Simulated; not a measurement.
```yaml
crystal:
  lattice:
    - [4.87155, 0.00000, 0.00000]
    - [0.00000, 4.87155, 0.00000]
    - [0.00000, 0.00000, 4.87155]
  atoms:
    - { symbol: Sn, position: [0.00000, 0.00000, 0.00000] }
    - { symbol: Sn, position: [0.50000, 0.50000, 0.00000] }
    - { symbol: Sn, position: [0.50000, 0.00000, 0.50000] }
    - { symbol: Sn, position: [0.00000, 0.50000, 0.50000] }
```

Space group Fm-3m; set up as Sn, fcc; a generated structure, not necessarily the stable one; a base cell at its own volume.

All numbers below come from DFT, RPBE, plane waves (420 eV) with PAW, scalar-relativistic.

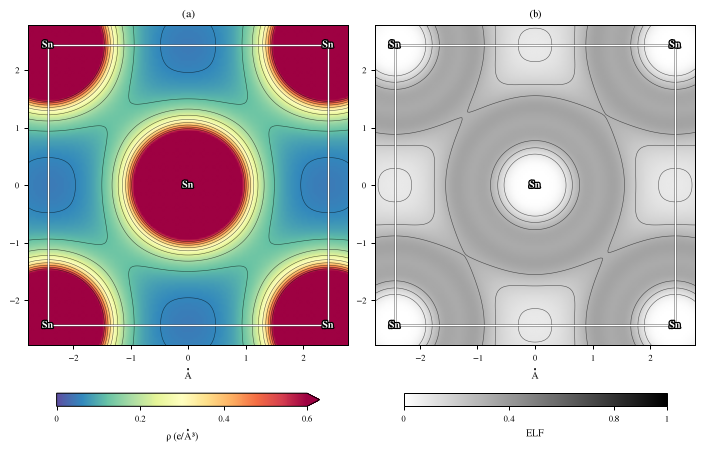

Sn. (a) valence charge density (pseudo); (b) ELF on the (001) plane of the conventional cell.

> Interpret the plot.

Atoms in the plane: Sn. Sn–Sn (3.44 Å): ρ at the midpoint is about 0.13 e/Å³; the ELF is about 0.30 at the midpoint; no localised pair shows between them. Between the atoms the lowest density in this plane is 0.05 e/Å³.

> Does the calculation make it a metal, or give it a gap?

It is metallic or semimetallic at this level of theory: no gap opens.

Time and hardware: the RPBE equation of state behind this took 1.5 s of wall time on 2 threads of Intel Xeon Platinum 8488C (Sapphire Rapids). Launch command: `dft run input.yaml --threads 2 --pin off --max-ram 5120MiB --backend cpu --events-out ev --progress --plain --runs-dir out`. The host was shared, so the time is rough. The program was a development build.
